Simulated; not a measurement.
**Geometry relaxation, with input and output: Al$_{4}$Ni (part 2 of 2)**

Continued. System: Al$_{4}$Ni (Pm-3m, 5 atoms in the cell). Method: DFT PBE, scalar-relativistic, plane waves, PAW, no spin polarisation; cutoff 420 eV, 8×8×8 k-mesh, Gaussian smearing of 0.1 eV. The structure was made by a generator, so it may or may not be a known phase.

Geometry of the input (Å; fractional positions):
```
4.5088  0.0000  0.0000
0.0000  4.5088  0.0000
0.0000  0.0000  4.5088
Al 0.0000  0.0000  0.0000
Al 0.5000  0.5000  0.0000
Al 0.5000  0.0000  0.5000
Al 0.0000  0.5000  0.5000
Ni 0.5000  0.5000  0.5000
```

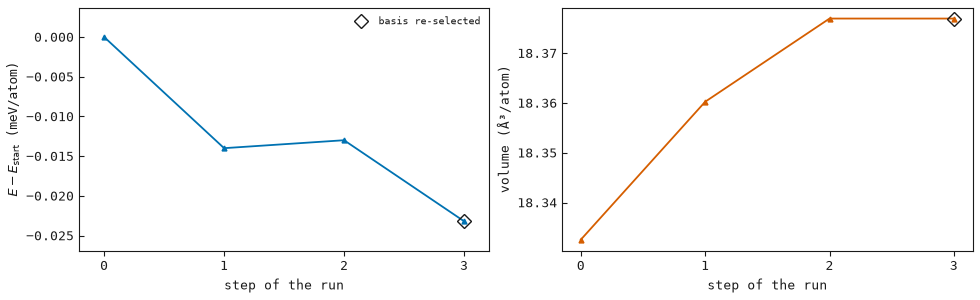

*Progress of the relaxation, step by step (the first geometry is step 0 here and step 1 in the log).*

After 2 geometry steps the energy has fallen by next to nothing (0.0 meV per atom). All forces vanish by symmetry, so only the cell relaxes. Pressure: 0.18 GPa at the start and 0.00 GPa at the end. The atoms keep their places relative to the cell (all moves are under 0.005 Å). A last SCF at the same geometry on a re-selected plane-wave basis shifts the energy by next to nothing (0.0 meV per atom).

```
basis re-selected at this cell: Δ(F+E_penalty+E_count) = -5.118e-5 eV, ΔP = +0.001 GPa vs the last step (what re-selecting the basis moved, of the pressure what is left beyond the Pulay correction that the steps carried, after the strain that the cell walked since its last selection, with what the two solves' SCF thresholds leave and, on support functions, any second-order correction that the steps lacked; it is no measure of the basis error at this ecutwfc). This SCF's stress stands 1.13e-3 GPa from its target on what of the cell is left free (relax.cell.stress_tol is 5.00e-2 GPa) and its largest allowed force component is 6.62e-30 eV/Å (relax.f_tol is 1.00e-2 eV/Å): within both
SCF converged after 6 iterations
Free energy (F): -7989.522475 eV
Harris-Foulkes:  -7989.522475 eV  (|F-HF|=9.09e-12)
Internal energy: -7989.515188 eV  (E = F + TS)
E sigma→0 (E₀):  -7989.518831 eV
Entropy (-TS):   -0.007287 eV (-1.457 meV/atom)
Fermi energy:    7.398236 eV
--- Per-component energies (eV) ---
  E_band       = -451.117517
  E_kinetic    = 371.322717
  E_local      = -6020.995572  (includes V_loc(G=0)·N_el)
  E_nonlocal   = 676.130709
  E_hartree    = 2642.648097
  E_xc         = -241.865849
  E_vxc        = -222.622710  (∫ρ·V_xc dr)
  E_paw        = -3498.869141  (= ΣΔE_a)
  E_vpaw       = -540.249260  (= ΣTr[D̂ρ^β])
  E_aug_tail   = 0.000503  (compensation charges beyond the density's cutoff)
  E_ewald      = -1917.886652
  E_smearing   = -0.007287  (= −TS)
  E_closure    = 0.000000  (closes the sum)
  Σ components = -7989.522475   (vs F -7989.522475, Δ=0.00e0)
--- Forces (eV/Å), atoms counted from 1 ---
  atom   1  Al     0.00000000     0.00000000     0.00000000
  atom   2  Al     0.00000000    -0.00000000    -0.00000000
  atom   3  Al    -0.00000000     0.00000000    -0.00000000
  atom   4  Al     0.00000000     0.00000000     0.00000000
  atom   5  Ni    -0.00000000     0.00000000    -0.00000000
  max |Σ_I F_I| component: 8.97e-30 eV/Å
--- Stress (GPa, compression-positive) ---
        0.001134      -0.000000       0.000000
       -0.000000       0.001134       0.000000
        0.000000       0.000000       0.001134
  P = ⅓ Tr σ = 0.0011 GPa (0.011 kbar)
--- Band table (eV; the first three rows and the last of 35) ---
  k-point 0: bands = ["-96.4178", "-56.8305", "-56.8305", "-56.8305", "-2.3470", "3.1381", "3.1381", "4.5809", "4.5809", "4.5809", "4.6306", "4.6306", "4.6306", "4.7060", "7.1618", "7.1618", "10.6268", "10.6268", "10.6268", "11.4914"]
  k-point 1: bands = ["-96.4178", "-56.8306", "-56.8305", "-56.8305", "-2.2343", "2.7476", "3.1689", "3.8688", "4.4308", "4.4308", "4.6343", "4.8685", "4.8685", "5.4394", "7.2080", "7.8311", "9.9944", "10.0720", "10.0720", "10.8700"]
  k-point 2: bands = ["-96.4178", "-56.8308", "-56.8305", "-56.8305", "-1.8997", "1.6382", "3.2457", "3.8631", "4.3239", "4.3239", "4.6433", "5.2310", "5.2310", "5.7979", "7.3563", "8.8416", "8.9861", "8.9861", "9.5172", "9.8473"]
  k-point 34: bands = ["-96.4177", "-56.8311", "-56.8311", "-56.8311", "2.2104", "2.6804", "2.6804", "2.6804", "3.0497", "3.0497", "3.0497", "3.2395", "4.2580", "4.2580", "5.9405", "5.9405", "5.9405", "15.7202", "15.7202", "15.7202"]
--- Relaxed structure (3 steps of the walk, 3 accepted, 1 SCFs on fresh bases) ---
  F+E_penalty+E_count = -7989.52247502 eV   max|allowed force component| = 6.620e-30 eV/Å   (the final SCF, on the basis selected at the relaxed cell)
  cell:  # Å, volume = 91.8847 Å³
    - [4.512470546083207, 2.728400754548584e-34, 2.246918268451775e-34]
    - [2.728400754548584e-34, 4.512470546083207, -1.2037062152420224e-35]
    - [2.407412430484045e-34, -1.2037062152420224e-35, 4.512470546083207]
  atoms:
    - { symbol: Al, position: [1.6824431364140872e-37, -3.4761221175673925e-39, 4.3451527134876253e-39] }
    - { symbol: Al, position: [0.5, 0.5, -8.690305341502721e-39] }
    - { symbol: Al, position: [0.5, 2.433285508585144e-38, 0.5] }
    - { symbol: Al, position: [-1.6893953619072236e-37, 0.5, 0.5] }
    - { symbol: Ni, position: [0.5, 0.5, 0.5] }
```

### Trajectory as extended XYZ (Å, eV, eV/Å), 4 frames, from step=1 to step=4
```
5
Lattice="4.5088 0.0000 0.0000 0.0000 4.5088 0.0000 0.0000 0.0000 4.5088" Properties=species:S:1:pos:R:3:forces:R:3 step=1 energy=-7989.52236 pressure_GPa=0.18
Al    0.0000    0.0000    0.0000    0.0000   0.0000   0.0000
Al    2.2544    2.2544    0.0000    0.0000   0.0000   0.0000
Al    2.2544    0.0000    2.2544    0.0000   0.0000   0.0000
Al    0.0000    2.2544    2.2544    0.0000   0.0000   0.0000
Ni    2.2544    2.2544    2.2544    0.0000   0.0000   0.0000
5
Lattice="4.5111 0.0000 0.0000 0.0000 4.5111 0.0000 0.0000 0.0000 4.5111" Properties=species:S:1:pos:R:3:forces:R:3 step=2 energy=-7989.52243 pressure_GPa=0.07
Al    0.0000    0.0000    0.0000    0.0000   0.0000   0.0000
Al    2.2556    2.2556    0.0000    0.0000   0.0000   0.0000
Al    2.2556    0.0000    2.2556    0.0000   0.0000   0.0000
Al    0.0000    2.2556    2.2556    0.0000   0.0000   0.0000
Ni    2.2556    2.2556    2.2556    0.0000   0.0000   0.0000
5
Lattice="4.5125 0.0000 0.0000 0.0000 4.5125 0.0000 0.0000 0.0000 4.5125" Properties=species:S:1:pos:R:3:forces:R:3 step=3 energy=-7989.52242 pressure_GPa=0.00
Al    0.0000    0.0000    0.0000    0.0000   0.0000   0.0000
Al    2.2562    2.2562    0.0000    0.0000   0.0000   0.0000
Al    2.2562    0.0000    2.2562    0.0000   0.0000   0.0000
Al    0.0000    2.2562    2.2562    0.0000   0.0000   0.0000
Ni    2.2562    2.2562    2.2562    0.0000   0.0000   0.0000
5
Lattice="4.5125 0.0000 0.0000 0.0000 4.5125 0.0000 0.0000 0.0000 4.5125" Properties=species:S:1:pos:R:3:forces:R:3 step=4 energy=-7989.52247 pressure_GPa=0.00
Al    0.0000    0.0000    0.0000    0.0000   0.0000   0.0000
Al    2.2562    2.2562    0.0000    0.0000   0.0000   0.0000
Al    2.2562    0.0000    2.2562    0.0000   0.0000   0.0000
Al    0.0000    2.2562    2.2562    0.0000   0.0000   0.0000
Ni    2.2562    2.2562    2.2562    0.0000   0.0000   0.0000
```

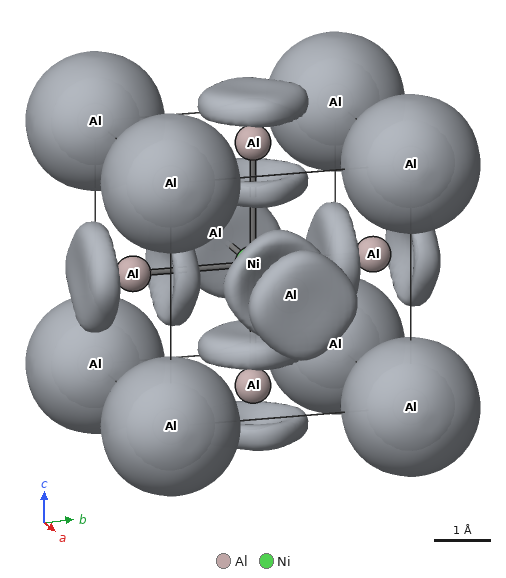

*Isosurface of the ELF at 0.6 (grey), seen slightly off an axis. Only the valence region is drawn (cores and ρ < 0.01 e/Å³ removed). Sticks mark near contacts. The outline is the cell set on symmetry axes.*

Along the contacts the grid gives the following. Al–Ni (2.26 Å): the ELF peaks at about 0.65 between the atoms. The plotted fields are those of the smooth pseudo-waves, so they aren't physical inside the PAW spheres.

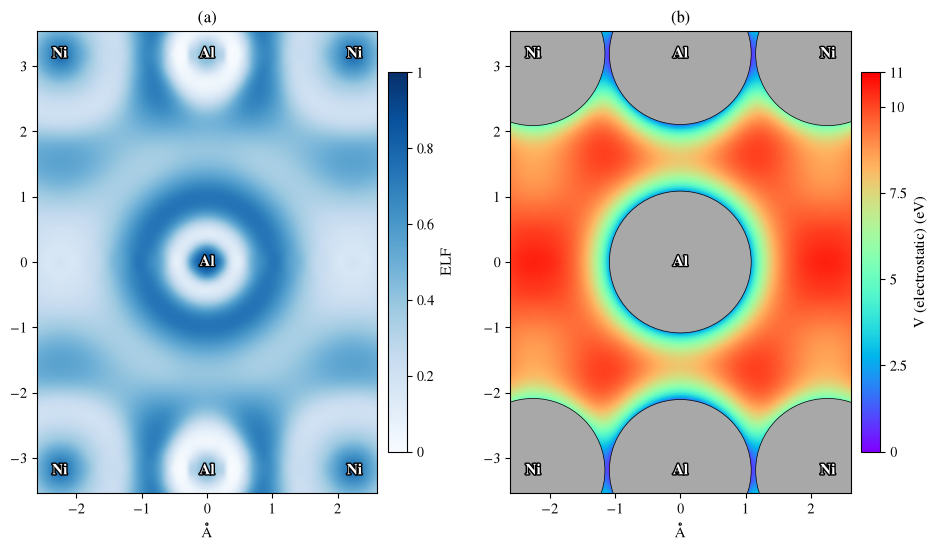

*(a) ELF; (b) electrostatic potential (local pseudopotential plus Hartree) felt by an electron on the (011) plane of the conventional cell. Grey discs, where drawn, cover atomic cores.*

Al–Ni (2.26 Å): the ELF peaks at about 0.65 between the atoms. The strong features right at Ni lie inside the PAW spheres (semicore, d or f shells) and say nothing about bonding. Outside the cores the potential energy rises away from the atoms and is highest about 2.2 Å from the nearest atoms; outside the discs it spans about 10 eV, and its zero is arbitrary.

Run time: the PBE cell relaxation behind this (5 atoms in its input) needed 32 s on one thread of Arm Neoverse N1, with a peak memory of 0.37 GiB. The command was `dft run input.yaml --threads 1 --pin off --max-ram 2560MiB --backend cpu --events-out ev --progress --plain --runs-dir out`. The host was shared, and the program was a development build.
